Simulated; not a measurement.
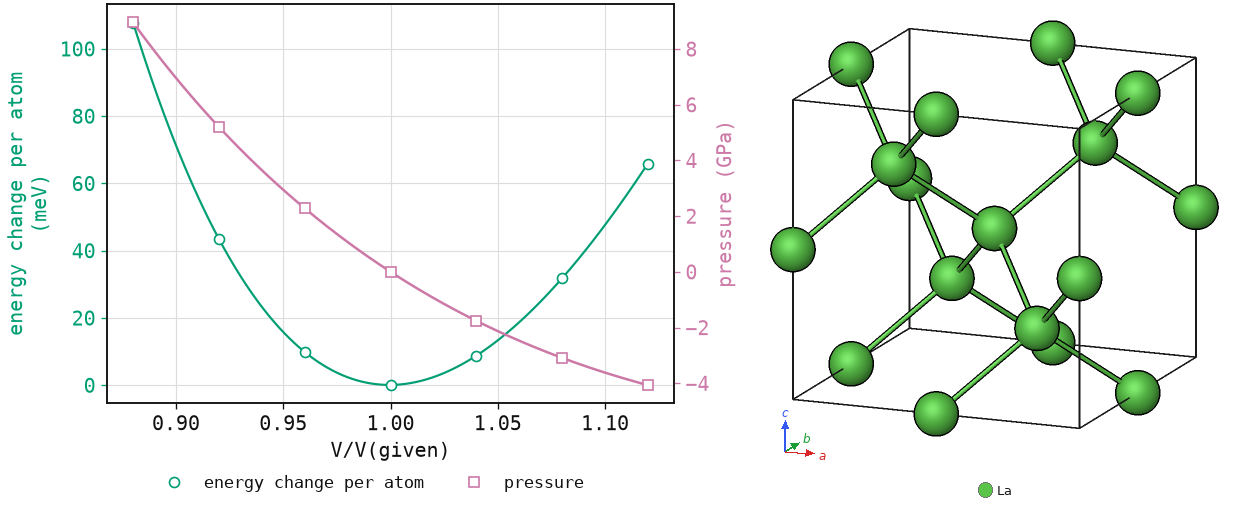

**Figure.** Energy change per atom and pressure against V/V(given) for La, space group Fd-3m (No. 227). The conventional cell is drawn beside the plot.

V(given) is 36.85 Å³/atom.

A third-order Birch–Murnaghan fit gives V0 = 36.83 Å³/atom, B0 = 50.1 GPa and B′ = 5.3. The energy change per atom is 108 meV at V/V(given) 0.88 and 66 meV at 1.12; the lowest computed point is at V/V(given) 1.00 (0 meV). The pressure falls from 8.95 GPa at V/V(given) 0.88 to −4.07 GPa at 1.12, and changes sign near 1.00.

Computed with an electronic-structure code: plane-wave DFT, scalar-relativistic PAW made under PBE with cores redone for the functional, no dispersion; the given relaxed cell is scaled uniformly, energy at zero smearing counts from the unscaled cell, pressure at the given Fermi-Dirac smearing is positive in compression. Level: r2SCAN, spin-polarised. The state reached is without moments.

- wave cutoff: 500 eV
- smearing width: 0.05 eV
- k mesh: 9×9×9

Cell as given: a = 4.706 Å, b = 4.706 Å, c = 4.706 Å, α = 60.00°, β = 60.00°, γ = 60.00°; 2 atoms.

Keep in mind: search for a lower magnetic state is off.

Time and hardware: 7 timed runs behind this (r2SCAN equation of state; inputs of 2 atoms) took 14 to 18 s of wall time each (median 16 s), on 2 threads of Arm Neoverse V2. Launch command: `dft run input.yaml --threads 2 --pin off --max-ram 6144MiB --backend cpu --events-out ev --progress --plain --runs-dir out`. The hosts were shared with other jobs. The program was a development build.
